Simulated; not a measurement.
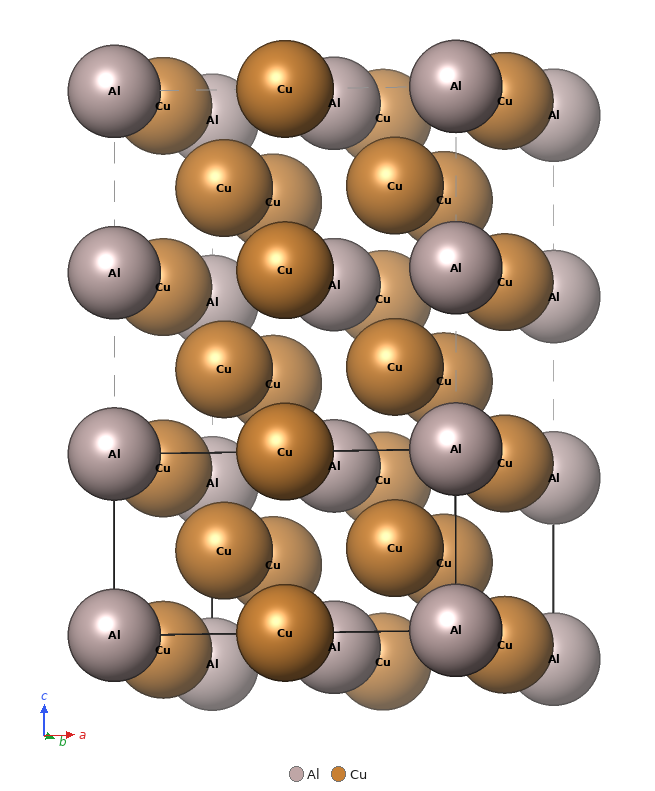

Spheres-only representation of a periodic structure, projected from a general direction. One conventional unit cell is drawn solid; the view covers 1×1×3 cells.

AlCu3, space group Cmmm (No. 65), a = 5.32 Å, b = 6.86 Å, c = 2.77 Å, α = 90.00°, β = 90.00°, γ = 90.00°.

Theory: DFT PBE, scalar-relativistic, plane waves, PAW. Numerical settings: a basis cut at 420 eV, k-points about 0.13 Å⁻¹ apart, Gaussian smearing of 0.1 eV, no spin polarisation.

> Is it conducting or gapped at this level?

A metal: bands cross the Fermi level.

> Give the pressure and its sign.

The computed pressure is 0.0 GPa, close to zero.

It goes back to a structure type filled with these elements by a generator (whether the compound takes this form wasn't checked). Earlier steps of the study, as a rule a relaxation of our own, may have changed the cell and positions, so they can lie some per cent off the listed ones. A calculation with the program used it as input.

Cost: the PBE single point behind this (4 atoms in its input) took 84 s of wall time on one thread of Intel Xeon 6975P-C (Granite Rapids), with a peak memory of 1.2 GiB. The host was shared with other jobs. The program was a development build.
